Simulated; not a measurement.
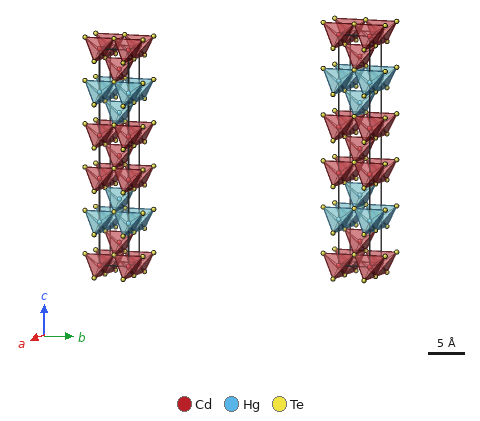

Two geometries of solid Cd₃Hg₂Te₅ (a generated structure, set up in I-4m2) (coarse preliminary run), drawn at one scale. One is the start of a relaxation, the other its converged end. Style: polyhedral. Shown: the conventional cell (2 times the calculation's cell), slightly off an axis. Lengths and directions refer to the drawn axes.

All numbers below come from DFT PBE, scalar-relativistic, plane waves, PAW. (plane-wave cutoff 420 eV; k-point mesh 6 × 6 × 6; occupations gaussian; smearing width 0.1 eV; no spin polarisation; cell and atoms relaxed; force threshold 0.04 eV/Å; at most 70 steps)

**Which one is relaxed?**

The right one is the relaxed one. The largest moves relative to the cell, 0.022 Å, are those of Te atoms. Largest moves by element: Te 0.022 Å, Cd 0.012 Å, Hg 0.007 Å. Cell: a = b 4.389 → 4.691 Å (+6.9 %), c 31.034 → 33.075 Å (+6.6 %). Volume +21.8 %. Some distances before and after: Hg–Te 2.688 → 2.879 Å, Cd–Te 2.688 → 2.866 Å. The space group stays I-4m2 (No. 119). After 3 accepted moves (4 points after the start) the energy has fallen by 190 meV per atom. Largest force component: 0.18 eV/Å at the start, 0.0025 eV/Å at the end. The pressure goes from 11.27 to 0.07 GPa. The SCF was repeated once at an unchanged geometry on a basis and grid sized afresh for the cell, which shifted the energy by 1.2 meV per atom at most.

Cost: the PBE cell relaxation behind this (10 atoms in its input) took 3.4 min (wall time) on 4 threads of Intel Xeon at 2.5 GHz (Skylake/Cascade Lake), with a peak memory of 1.6 GiB. The command was `dft run input.yaml --threads 4 --pin off --max-ram 8192MiB --backend cpu --events-out ev --progress --plain --runs-dir out`. The host was shared, and the program was a development build.
